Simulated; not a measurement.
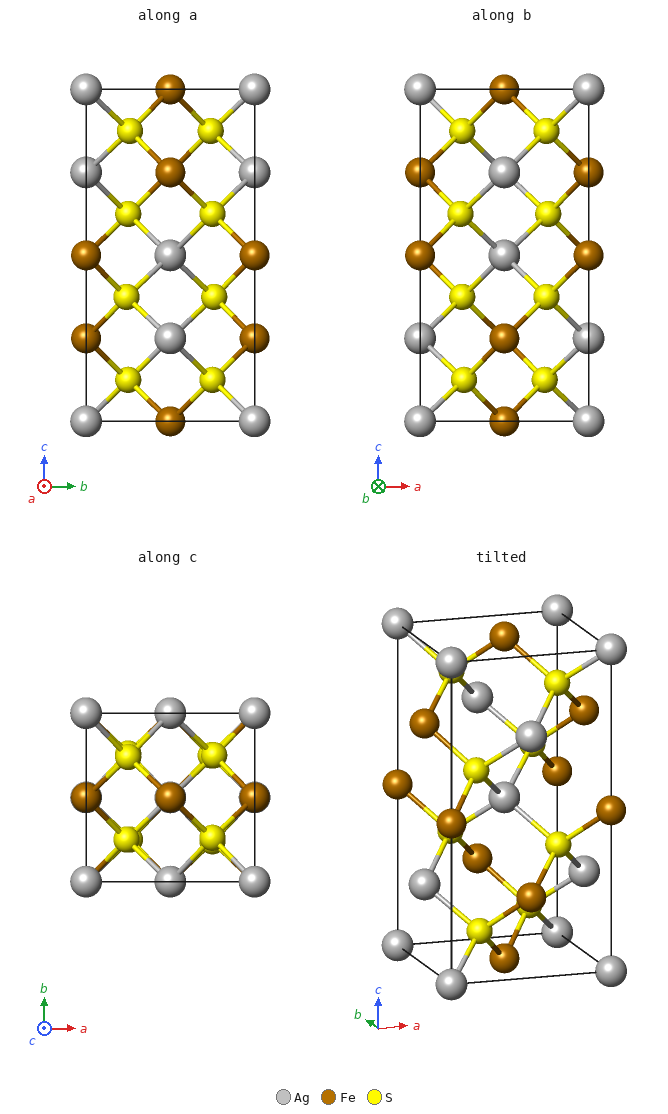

We look at a ball-and-stick model of the crystal along the a axis, along the b axis, along the c axis and slightly off an axis. The conventional unit cell is drawn as a box.

Lattice parameters: a = 5.3832 Å, b = 5.3832 Å, c = 10.6054 Å, α = 90.000°, β = 90.000°, γ = 90.000°.

From the views, write a CIF with its space group and independent sites, with free fractional coordinates to two decimals.

Answer.
```cif
data_structure
_symmetry_space_group_name_H-M 'I -4 2 d'
_symmetry_Int_Tables_number 122
_cell_length_a 5.3832
_cell_length_b 5.3832
_cell_length_c 10.6054
_cell_angle_alpha 90.000
_cell_angle_beta 90.000
_cell_angle_gamma 90.000
_cell_volume 307.33
loop_
_atom_site_label
_atom_site_type_symbol
_atom_site_symmetry_multiplicity
_atom_site_Wyckoff_symbol
_atom_site_fract_x
_atom_site_fract_y
_atom_site_fract_z
_atom_site_occupancy
Ag1 Ag 4 a 0.00 0.00 0.00 1
Fe1 Fe 4 b 0.50 0.50 0.00 1
S1 S 8 d 0.26 0.25 0.1250 1
```

Where the cell comes from: a generated cell, made by putting these elements into a known structure type (the compound may or may not exist in this form). No relaxation was applied. It went into a calculation with the program.

At this level of theory the cell isn't at rest (force components up to 2.9 eV/Å), so its distances can differ from those at equilibrium, the more so the softer the solid.

The run behind this (8 atoms in its input) took 2.3 min on one thread (processor not recorded). The program was a development build.
